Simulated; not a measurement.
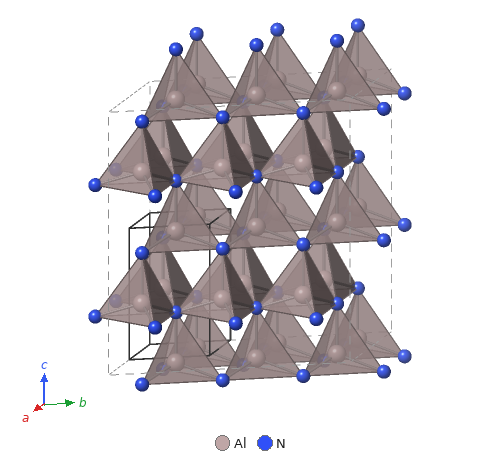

Polyhedra are drawn about Al (bonds: Al–N below 2.1 Å); other atoms are plain spheres.

The compound is AlN (space group P6_3mc, No. 186), taken as coordinates from a relaxation with DFT, HSE06, plane waves, PAW; the starting structure was generated, so it need not be a known form of this composition.

Sharing among the drawn polyhedra:

```csv
site,polyhedron,corner-sharing neighbours,edge-sharing,face-sharing,bond (Å)
Al,AlN4 tetrahedron,12,0,0,1.89–1.90
```

They form a three-dimensional framework of corner-sharing tetrahedra.

The HSE06 relaxation behind this needed 36 s of wall time on 4 threads of Intel Xeon Platinum 8259CL (Skylake/Cascade Lake). Shared host; development build.
